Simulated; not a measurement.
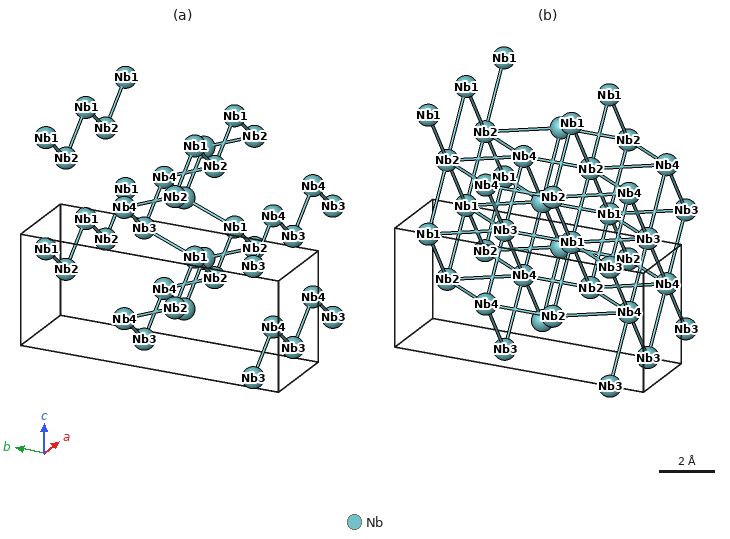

The structure of a crystal of Nb (built on the black phosphorus_64 type) (coarse preliminary run) before (left) and after (right) a relaxation, at one scale.

A ball-and-stick model of the conventional cell (2 times the calculation's cell), repeated 2 × 1 × 2 with one cell outlined, seen from a free direction. Lengths and directions refer to the drawn axes.

Case: black phosphorus type (Cmce, No. 64).

Computed with DFT r2SCAN, scalar-relativistic, plane waves, PAW.

Input file:
```yaml
crystal:
  lattice:
    - [1.6568912004, -5.2559992761, 0.0]
    - [1.6568912004, 5.2559992761, 0.0]
    - [0.0, 0.0, 4.3850051104]
  atoms:
    - { symbol: Nb, position: [0.098, 0.902, 0.91] }
    - { symbol: Nb, position: [0.598, 0.402, 0.59] }
    - { symbol: Nb, position: [0.902, 0.098, 0.09] }
    - { symbol: Nb, position: [0.402, 0.598, 0.41] }
basis:
  ecutwfc: 500
kpoints:
  mp_grid: { grid: [6, 6, 4] }
hamiltonian:
  xc: r2scan
scf:
  occupations: { method: gaussian, width: 0.1 }
  lower_state_search: "off"
output:
  forces: true
  stress: true
  eigenvalues: true
relax:
  adjacent_minimum: "off"
  f_tol: 0.04
  max_steps: 70
  cell: { stress_tol: 0.4 }
```

### What changed between the two?

Over 6 accepted moves (8 points after the start) the energy falls by 2619 meV per atom. The largest force component goes from 5.8 to 0.025 eV/Å. Pressure: 39.28 GPa at the start and 0.02 GPa at the end. The line search rejected the trial step at point 5 of the run, counted from 0. The SCF was repeated once at an unchanged geometry on a basis and grid sized afresh for the cell, which shifted the energy by 0.1 meV per atom at most. The largest moves relative to the cell, 0.56 Å, are those of Nb1, Nb2, Nb3 and Nb4. Nb3 goes roughly along [0 1 −2]. The drawn cell changes as follows: a 3.314 → 3.148 Å (−5.0 %), b 10.512 → 10.137 Å (−3.6 %), c 4.385 → 4.692 Å (+7.0 %); the volume changes by −2.0 %. Among the contacts that change: Nb1–Nb3 3.685 → 2.820 Å, Nb1–Nb2 2.171 → 2.825 Å, Nb1–Nb2 (another image) 3.411 → 2.825 Å, Nb1–Nb3 (another image) 2.206 → 2.728 Å. New near contacts form: Nb1–Nb2 (3.41 → 2.83 Å), Nb1–Nb3 (3.69 → 2.82 Å), Nb2–Nb4 (3.69 → 2.82 Å), Nb3–Nb4 (3.41 → 2.83 Å). Bond angles that change, for instance: Nb2–Nb1–Nb2 99.5° → 67.7°, Nb2–Nb1–Nb3 103.4° → 90.0°. The space group (tolerance 0.01 Å) goes from Cmce (No. 64) to Fmmm (No. 69). The run took roughly 2.7 core-minutes on a shared host.
